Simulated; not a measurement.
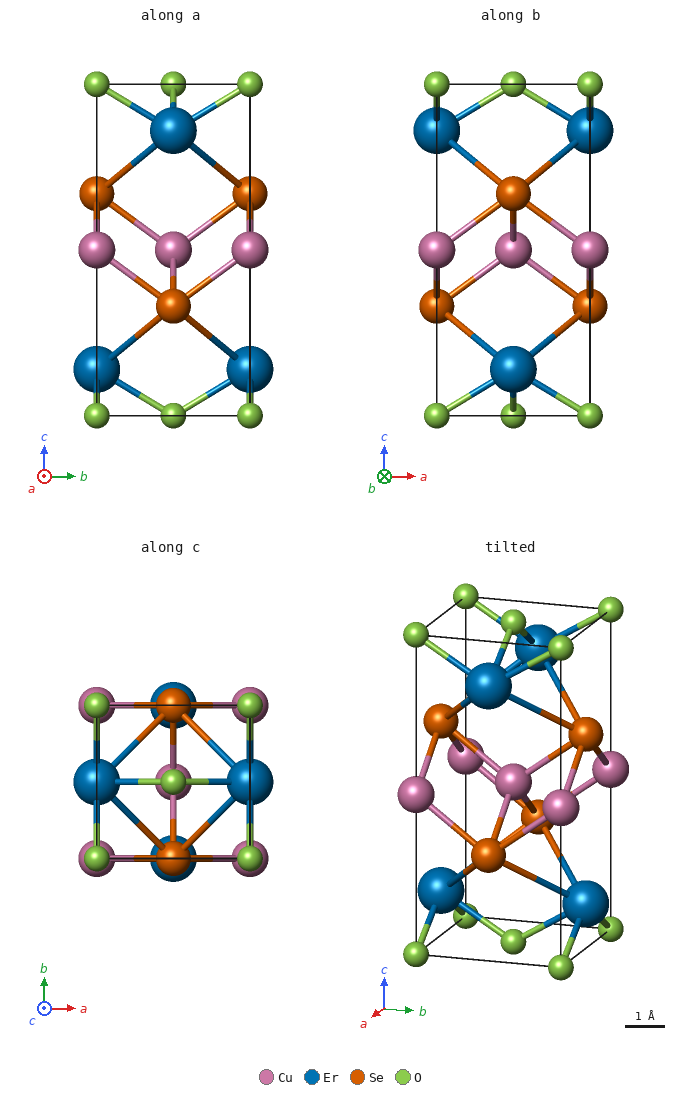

Ball-and-stick drawing of the structure, looking along the a axis, along the b axis, along the c axis and slightly off an axis. The lines enclose the conventional unit cell; boundary atoms appear with their images.

Lattice parameters: a = 3.9624 Å, b = 3.9624 Å, c = 8.5710 Å, α = 90.000°, β = 90.000°, γ = 90.000°.

Convert the drawing into a CIF in P1 with every atom of the cell, with free fractional coordinates to two decimals.

Answer.
```cif
data_structure
_symmetry_space_group_name_H-M 'P 1'
_symmetry_Int_Tables_number 1
_cell_length_a 3.9624
_cell_length_b 3.9624
_cell_length_c 8.5710
_cell_angle_alpha 90.000
_cell_angle_beta 90.000
_cell_angle_gamma 90.000
_cell_volume 134.57
loop_
_atom_site_label
_atom_site_type_symbol
_atom_site_fract_x
_atom_site_fract_y
_atom_site_fract_z
_atom_site_occupancy
Cu1 Cu 0.50 0.50 0.50 1
Cu2 Cu 0.00 0.00 0.50 1
Er1 Er 0.50 0.00 0.14 1
Er2 Er 0.00 0.50 0.86 1
Se1 Se 0.50 0.00 0.67 1
Se2 Se 0.00 0.50 0.33 1
O1 O 0.50 0.50 0.00 1
O2 O 0.00 0.00 0.00 1
```

The geometry is that of a generated cell, made by putting these elements into a known structure type (the compound may or may not exist in this form), without relaxation. It was run through an electronic-structure code as a DFT input.

At this level of theory the cell isn't at rest (stretched, at -11 GPa), so its distances can differ from those at equilibrium, the more so the softer the solid.

Cost: the run behind this (8 atoms in its input) took 16 min (wall time) on one thread (processor not recorded). The program was a development build.
